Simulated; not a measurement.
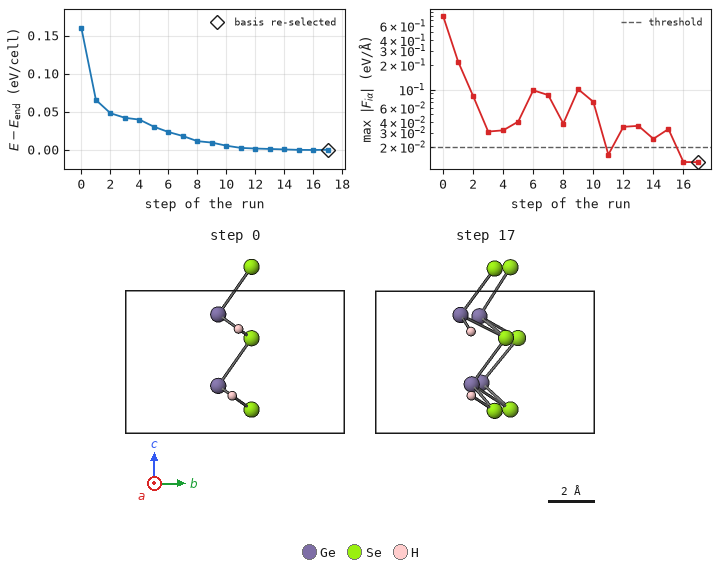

First and last geometry of a relaxation of a wire of composition Ge7H4Se7, with the history of the run. Style: ball-and-stick. Shown: the cell of the calculation, with the vacuum cut short, along the a axis.

Case: armchair ribbon, 7 formula units a period, edges capped with H.

All numbers below come from DFT PBEsol, scalar-relativistic, plane waves, PAW.

Input file:
```yaml
crystal:
  lattice:
    - [21.9, 0.0, 0.0]
    - [0.0, 10.7, 0.0]
    - [0.0, 0.0, 6.2121087908]
  atoms:
    - { symbol: Ge, position: [0.6637699855, 0.4323455402, 0.3333333333] }
    - { symbol: Ge, position: [0.7456549783, 0.4323455402, 0.8333333333] }
    - { symbol: Ge, position: [0.5, 0.4323455402, 0.3333333333] }
    - { symbol: Ge, position: [0.5818849928, 0.4323455402, 0.8333333333] }
    - { symbol: Ge, position: [0.3362300145, 0.4323455402, 0.3333333333] }
    - { symbol: Ge, position: [0.4181150072, 0.4323455402, 0.8333333333] }
    - { symbol: Ge, position: [0.2543450217, 0.4323455402, 0.8333333333] }
    - { symbol: Se, position: [0.7456549783, 0.5676544598, 0.1666666667] }
    - { symbol: Se, position: [0.5818849928, 0.5676544598, 0.1666666667] }
    - { symbol: Se, position: [0.6637699855, 0.5676544598, 0.6666666667] }
    - { symbol: Se, position: [0.4181150072, 0.5676544598, 0.1666666667] }
    - { symbol: Se, position: [0.5, 0.5676544598, 0.6666666667] }
    - { symbol: Se, position: [0.2543450217, 0.5676544598, 0.1666666667] }
    - { symbol: Se, position: [0.3362300145, 0.5676544598, 0.6666666667] }
    - { symbol: H, position: [0.7955641377, 0.5148167504, 0.7317494782] }
    - { symbol: H, position: [0.2044358623, 0.5148167504, 0.7317494782] }
    - { symbol: H, position: [0.7932955396, 0.488931941, 0.2636330739] }
    - { symbol: H, position: [0.2067044604, 0.488931941, 0.2636330739] }
basis:
  ecutwfc: 420
kpoints:
  mp_grid: { grid: [1, 1, 6] }
hamiltonian:
  xc: pbesol
scf:
  occupations: { method: gaussian, width: 0.05 }
output:
  forces: true
  stress: true
  eigenvalues: true
  populations: true
  write_density: true
  write_potential: true
  elf: true
  volumetric_format: npy
relax:
  adjacent_minimum: "off"
  f_tol: 0.02
  max_steps: 45
  cell: { fix: [a, b, alpha, beta, gamma], stress_tol: 0.03 }
```

Launched with:
```bash
dft run input.yaml --threads 4 --pin off --max-ram 9216MiB --backend cpu --events-out ev --progress --plain --runs-dir out
```

Q: Did the run converge, and what did it change?

A: It converged. After 16 accepted moves (17 points after the start) the energy has fallen by 0.160 eV per cell of the calculation. Largest force component: 0.79 eV/Å at the start, 0.013 eV/Å at the end. The SCF was repeated once at an unchanged geometry on a basis and grid sized afresh for the cell, which shifted the energy by 0.3 meV per cell of the calculation at most. The largest moves relative to the structure's centre, 0.80 Å, are those of H15 and H16. By element the largest moves are H 0.80 Å, Se 0.72 Å, Ge 0.60 Å. Along the periodic axis the drawn cell goes c 6.212 → 6.190 Å (−0.4 %). Near-neighbour distances that change, for instance: Ge2–H15 1.540 → 1.605 Å, Ge2–Se8 2.527 → 2.569 Å, Ge1–Se8 2.527 → 2.558 Å, Ge4–Se10 2.527 → 2.509 Å. Bond angles that change, for instance: Ge4–Se12–Ge6 90.4° → 81.0°, Ge6–Se14–Ge7 90.4° → 83.1°, Ge5–Se14–Ge7 90.4° → 84.7°. Cost: 8.2 min on 4 threads of Intel(R) Xeon(R) Platinum 8488C (Sapphire Rapids) (shared host), peak memory 3 GiB.
